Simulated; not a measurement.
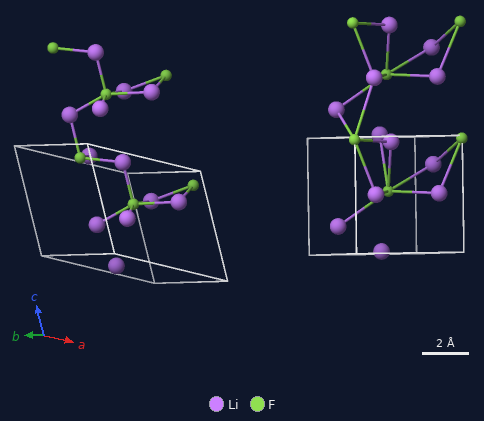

Two geometries of a crystal of Li$_{3}$F (built on the A15_223 type) (coarse preliminary run), drawn at one scale. One is the start of a relaxation, the other its converged end. The picture is a ball-and-stick view of the cell of the calculation, repeated 1 × 1 × 2 with one cell outlined, seen from a free direction.

All numbers below come from DFT PBE, scalar-relativistic, plane waves, PAW. Set-up: plane-wave cutoff 420 eV; k-point mesh 6 × 6 × 6; occupations gaussian; smearing width 0.1 eV; no spin polarisation; cell and atoms relaxed; force threshold 0.015 eV/Å; at most 120 steps.

Q: Which geometry has the lower energy?

A: The left one is the relaxed one. Case: A15 type (Pm-3n, No. 223); cell x1, atoms moved at random (sigma 0.15 Å) and cell strained at random (1.5 %), then relaxed without symmetry. After 24 accepted moves (30 points after the start) the energy has fallen by 5.656 eV per cell of the calculation. Largest force component: 1.4 eV/Å at the start, 0.011 eV/Å at the end. The pressure goes from 0.05 to 0.02 GPa. The line search rejected the trial steps at points 16, 19, 20 of the run, counted from 0. At 3 points the geometry stayed and the basis and grid were re-selected for the new cell (energy shift of 0.155 eV per cell of the calculation at most each time). The largest move relative to the cell is that of an F atom, 2.01 Å roughly along [1 2 0]. By element the largest moves are F 2.01 Å, Li 0.87 Å. The drawn cell changes as follows: a 5.130 → 5.196 Å (+1.3 %), b 5.117 → 5.774 Å (+12.8 %), c 5.092 → 4.980 Å (−2.2 %), α 92.4° → 90.1°, β 90.9° → 118.5°, γ 89.6° → 109.6°; the volume changes by −9.2 %. Some distances before and after: F–Li 4.624 → 1.952 Å, F–Li 2.762 → 4.482 Å, F–Li 2.864 → 4.441 Å, F–Li 2.627 → 3.830 Å. New near contacts form: F–Li (4.62 → 1.95 Å). The space group, which depends on the tolerance, stays P1 (No. 1). The run took 9.3 min on 1 thread of Intel(R) Xeon(R) 6975P-C (Granite Rapids), on a shared host, peak memory 0.61 GiB.
